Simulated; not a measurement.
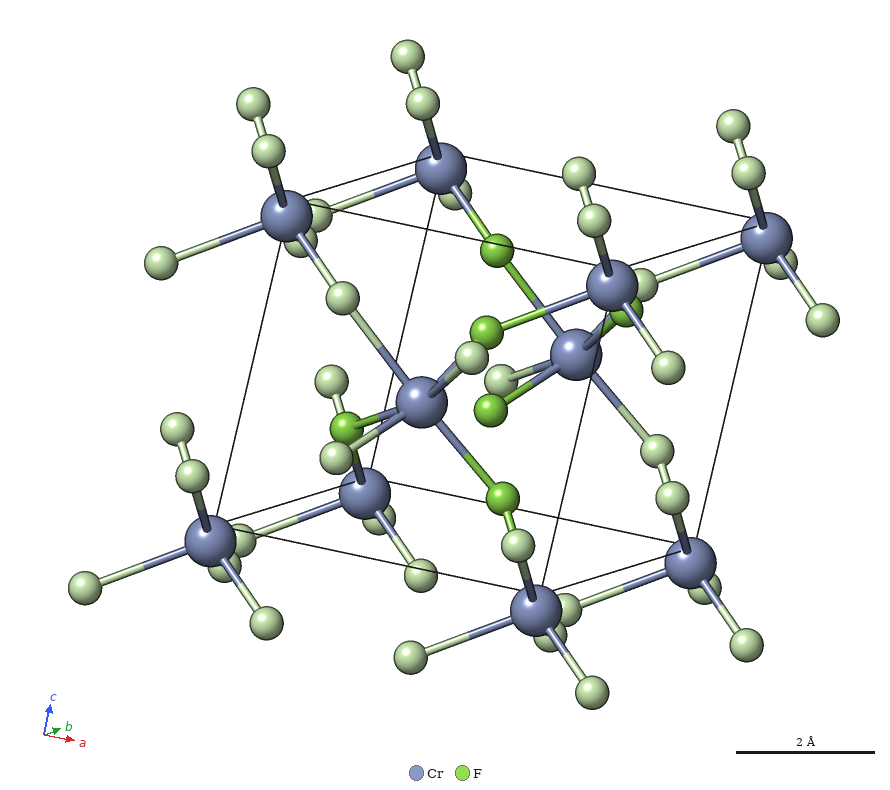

This ball-and-stick model is shown slightly off an axis. Atoms at the boundary of the cell (the run's own, in a reduced setting) (the box) are drawn once for each face, edge or corner they touch. Periodic images bonded to atoms of the box are shown as well, in fainter colours.

```xyz
8
Lattice="2.4591 -4.2035 -0.1346 -2.4664 -4.2077 0.0294 -2.3191 -1.4576 -4.2581" Properties=species:S:1:pos:R:3 pbc="T T T"
Cr   -4.6532   -5.5759   -4.0231
Cr   -2.3023   -7.1039   -2.1291
F    -1.9482   -5.6350   -1.3169
F    -1.4733   -2.8889   -1.0760
F     1.0975   -4.0821   -1.0835
F    -0.4806   -4.1560   -3.0634
F    -0.8368   -6.7193   -3.4085
F    -3.2321   -5.9146   -3.3273
```

Level of theory and settings: unnamed code, DFT, PAW plane waves, r2SCAN, a 500 eV plane-wave basis, k-points about 0.36 Å⁻¹ apart, Fermi-Dirac smearing of 0.1 eV, collinear spins. The state is antiferromagnetic. The pressure of the cell is 22 GPa.

What does a Bader analysis give?

Cr +2.06 e; F -0.72 to -0.65 e.

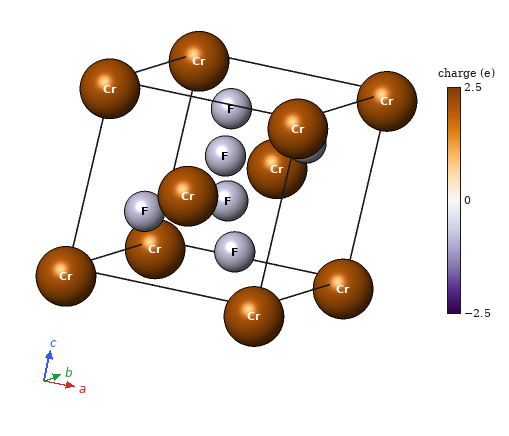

The atoms coloured by those charges.

The structure is a known structure type with the cell strained and the atoms shaken on purpose; no relaxation was done. It went into a calculation with the program.

At this level of theory the cell isn't at rest (compressed, at 22 GPa and force components up to 6.1 eV/Å), so its distances can differ from those at equilibrium, the more so the softer the solid, and its magnetic state may change on relaxation.

Timing: the run behind this (8 atoms in its input) needed 3.2 min of wall time on one thread (processor not recorded). The program was a development build.
